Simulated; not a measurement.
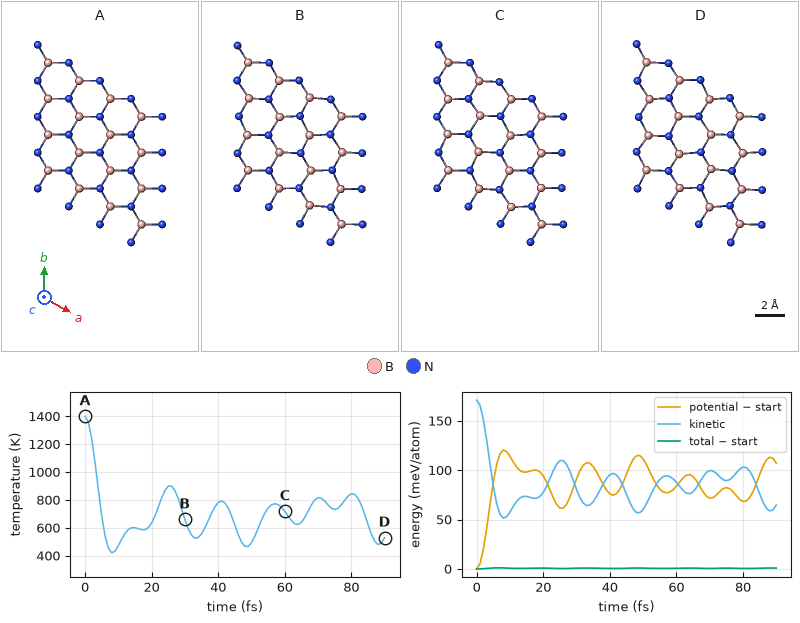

First-principles dynamics of a slab of hBN monolayer (18 atoms in the cell), 90 fs long. Frames (A at 0 fs, B at 30 fs, C at 60 fs, D at 90 fs) and the history of the run. Style: ball-and-stick. Shown: the simulation cell, with the vacuum cut short, along the c axis. Bonds to atoms that aren't drawn are left out.

Level of theory: DFT PBE, scalar-relativistic, plane waves, PAW. Run with plane-wave cutoff 420 eV; k-point mesh 2 × 2 × 1; Fermi-Dirac smearing 0.05 eV; constant energy (NVE); velocities drawn for 1400 K; time step 1 fs.

The input:
```yaml
crystal:
  lattice:
    - [7.53, 0.0, 0.0]
    - [-3.765, 6.521171, 0.0]
    - [0.0, 0.0, 13.0]
  atoms:
    - { symbol: B, position: [0.0, 0.0, 0.0769231] }
    - { symbol: "N", position: [0.22222222, 0.11111111, 0.0769231] }
    - { symbol: B, position: [1.0e-08, 0.33333334, 0.0769231] }
    - { symbol: "N", position: [0.22222223, 0.44444445, 0.0769231] }
    - { symbol: B, position: [1.0e-08, 0.66666668, 0.0769231] }
    - { symbol: "N", position: [0.22222223, 0.7777778, 0.0769231] }
    - { symbol: B, position: [0.33333333, 0.0, 0.0769231] }
    - { symbol: "N", position: [0.55555555, 0.11111111, 0.0769231] }
    - { symbol: B, position: [0.33333333, 0.33333334, 0.0769231] }
    - { symbol: "N", position: [0.55555555, 0.44444445, 0.0769231] }
    - { symbol: B, position: [0.33333334, 0.66666668, 0.0769231] }
    - { symbol: "N", position: [0.55555556, 0.7777778, 0.0769231] }
    - { symbol: B, position: [0.66666665, 0.0, 0.0769231] }
    - { symbol: "N", position: [0.88888887, 0.11111111, 0.0769231] }
    - { symbol: B, position: [0.66666666, 0.33333334, 0.0769231] }
    - { symbol: "N", position: [0.88888888, 0.44444445, 0.0769231] }
    - { symbol: B, position: [0.66666667, 0.66666668, 0.0769231] }
    - { symbol: "N", position: [0.88888889, 0.7777778, 0.0769231] }
basis:
  ecutwfc: 420.0
kpoints:
  mp_grid: { grid: [2, 2, 1] }
hamiltonian:
  xc: pbe
scf:
  occupations: { method: fermi_dirac, width: 0.05 }
  lower_state_search: "off"
md:
  timestep: 1
  n_steps: 90
  ensemble: nve
  temperature: 1400.0
  initial_velocities: maxwell_boltzmann
  seed: 193424
```

Run as
```bash
dft run input.yaml --threads 1 --pin off --max-ram 3072MiB --backend cpu --events-out ev --progress --plain --runs-dir out
```

What do the frames and curves show?

Root-mean-square distances from the starting positions over the second half, with the common drift of all atoms taken out: N 0.12 Å, B 0.11 Å. The run lasts only 90 fs, too short to tell vibration from diffusion. Over the second half the temperature averages 679 K (spread ±115 K). The first frame carries almost no forces, so kinetic energy first flows into potential energy: the temperature drops from 1400 to 421 K within 8 fs, and without a thermostat its mean stays below the start. The potential energy in the second half lies on average 88.7 meV per atom above the first frame. The total energy stays between 0 and 1.1 meV per atom of its start. A straight-line fit has a slope that amounts to +0.053 meV per atom over 90 fs (under 0.1 % of the mean kinetic energy), and the ripple about it is 0.9 % of the kinetic energy's fluctuation. With a drift under 2 % and a ripple under 7 %, the integration is accurate.

Timing: the PBE dynamics run behind this (18 atoms in its input) took 8.5 min of wall time on one thread of Arm Neoverse V1. The host was shared, so the time is rough. The program was a development build.
